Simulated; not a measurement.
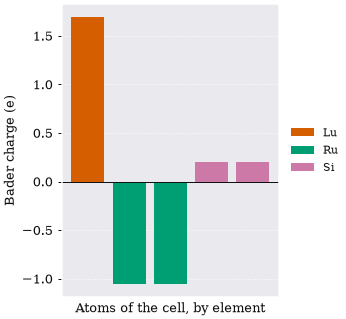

Bader charges of the atoms (positive: electrons lost).

The material is LuSi2Ru2, space group I4/mmm (No. 139), 5 atoms in the cell, ThCr2Si2 type.

Method: DFT PBE, scalar-relativistic, plane waves, PAW, no spin polarisation, 10×10×10 k mesh, 420 eV cutoff, Gaussian smearing of 0.05 eV.

What are the charges by element?

The Bader charges are Lu +1.69 e, Si +0.21 e and Ru −1.05 e. Summed over the cell, Lu gives up most (1.7 e) and Ru takes most (2.1 e).

Spin-orbit coupling is left out, which matters for Lu.

Time and hardware: a run of the PBE single point behind this took 38 s of wall time on 4 threads of Arm Neoverse V2. Shared host; development build.
